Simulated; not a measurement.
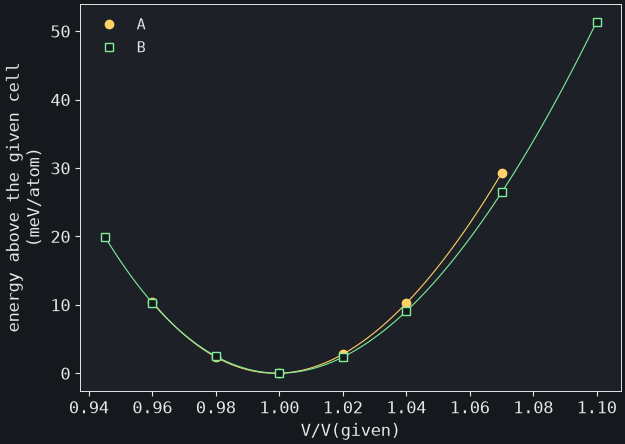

The picture above shows the energy above the given cell against V/V(given), with one curve for each functional, for LaAs (space group Fm-3m). The labels are replaced by letters. In alphabetical order the cases are: PBE; r2SCAN.

Calculation: plane-wave density functional theory, PAW datasets, Gaussian smearing 0.05 eV: equation of state, the given cell scaled in volume with shape and atoms relaxed at each volume (as far as symmetry leaves them free); third-order Birch-Murnaghan fit. All runs: no spin polarisation.

- PAW set: soft_2
- k mesh: 10×10×10

### Which letter stands for which functional?

A: r2SCAN; B: PBE.

Run times: 14 of the runs behind this took 0.96 to 7.2 s of wall time each (median 1.3 s), on 2 threads of AMD EPYC 9R45 (Zen 5) or Intel Xeon Platinum 8488C (Sapphire Rapids). Shared hosts; development build.
